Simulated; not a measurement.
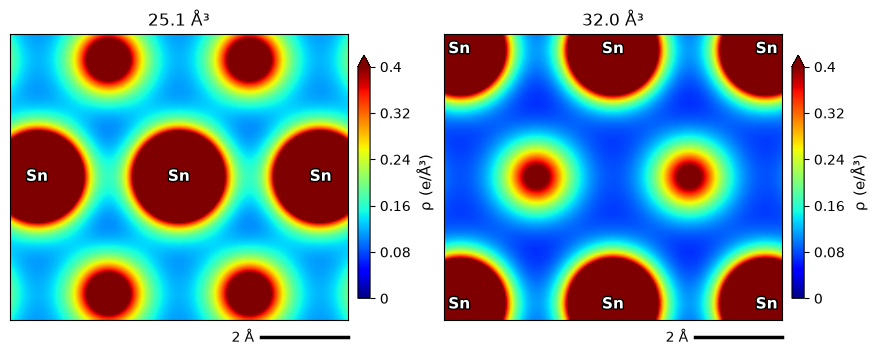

Sn. The valence electron density of cells scaled evenly to different volumes (given per atom above each panel), on the (010) plane of each (indices in the axes of the cell below), at one length scale and on one colour scale.

A generated structure, not necessarily the stable one.

All numbers below come from an electronic-structure code, DFT, RPBE, plane waves (420 eV) with PAW, scalar-relativistic.

In a PAW calculation such maps are meaningful between the atoms, not at the nuclei.

The largest cell:

```
Sn
1.0
     3.54273    0.00000    0.00000
    -1.77136    3.06809    0.00000
     0.00000    0.00000    5.88651
Sn
2
Direct
  0.33333 0.66667 0.25000
  0.66667 0.33333 0.75000
```

| volume (Å³/atom) | Sn–Sn contact in the plane (Å) | ρ at its midpoint (e/Å³) | pressure (GPa) | 
| --- | --- | --- | --- |
| 25.14 | 3.269 | 0.165 | 7.6 | 
| 29.71 | 3.456 | ? | ? | 
| 31.99 | 3.543 | 0.112 | −3.7 | 

Question: Estimate the missing row, and compare with the calculation.

Answer: Over the known rows ln ρ falls by 1.41 per Å of Sn–Sn distance (the line through the two), which gives 0.127 e/Å³ at 3.456 Å; the calculation gives 0.126 e/Å³. For the pressure, a straight line in volume between the neighbouring rows gives 0.1 GPa; the calculation gives −1.4, lower because pressure rises ever faster on compression.

Run times: 3 timed runs behind this (RPBE equation of state; inputs of 2 atoms) needed 1.3 to 1.5 s of wall time each, on 2 threads of AMD EPYC 9R45 (Zen 5). Launch command: `dft run input.yaml --threads 2 --pin off --max-ram 5120MiB --backend cpu --events-out ev --progress --plain --runs-dir out`. The hosts were shared, so the times are rough. The program was a development build.
